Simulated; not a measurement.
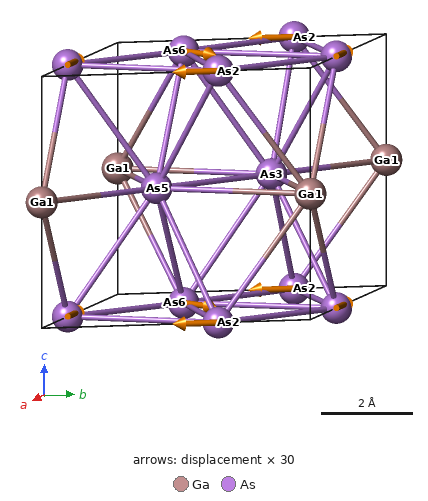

This is a relaxation of crystalline GaAs$_{5}$ (a generated structure, set up in P-62m) (coarse preliminary run). The starting structure is drawn; orange arrows show the displacements (the part carried along by the change of the cell is left out), 30 times their true length.

A ball-and-stick model of the cell of the calculation, seen slightly off an axis.

All numbers below come from DFT PBE, scalar-relativistic, plane waves, PAW. Set-up: plane-wave cutoff 420 eV; k-point mesh 3 × 3 × 4; occupations gaussian; smearing width 0.1 eV; no spin polarisation; cell and atoms relaxed; force threshold 0.04 eV/Å; at most 70 steps.

Atoms of which element are displaced furthest, and by how much?

Arsenic: up to 0.035 Å, against 0.000 Å for gallium.

What did the optimiser do to the structure, and how much energy did it gain?

The largest moves relative to the cell, 0.035 Å, are those of As atoms. Ga stays in place. The drawn cell changes as follows: a = b 6.132 → 5.085 Å (−17.1 %), c 5.619 → 5.224 Å (−7.0 %); the volume changes by −36.1 %. Near-neighbour distances that change, for instance: As–As 3.493 → 2.868 Å, As–As 3.541 → 2.936 Å, As–Ga 3.541 → 2.936 Å, As–As 3.637 → 3.077 Å. The space group stays P-62m (No. 189). After 7 accepted moves (9 points after the start) the energy has fallen by 668 meV per atom. The largest force component goes from 0.38 to 0.015 eV/Å. Pressure: −11.76 GPa at the start and −0.05 GPa at the end. The line search rejected the trial step at point 4 of the run, counted from 0. The SCF was repeated once at an unchanged geometry on a basis and grid sized afresh for the cell, which shifted the energy by 0.8 meV per atom at most.

Timing: the PBE cell relaxation behind this (6 atoms in its input) took 83 s of wall time on one thread of Intel Xeon Platinum 8259CL (Skylake/Cascade Lake), with a peak memory of 0.49 GiB. The command was `dft run input.yaml --threads 1 --pin off --max-ram 2560MiB --backend cpu --events-out ev --progress --plain --runs-dir out`. The host was shared, so the time is rough. The program was a development build.
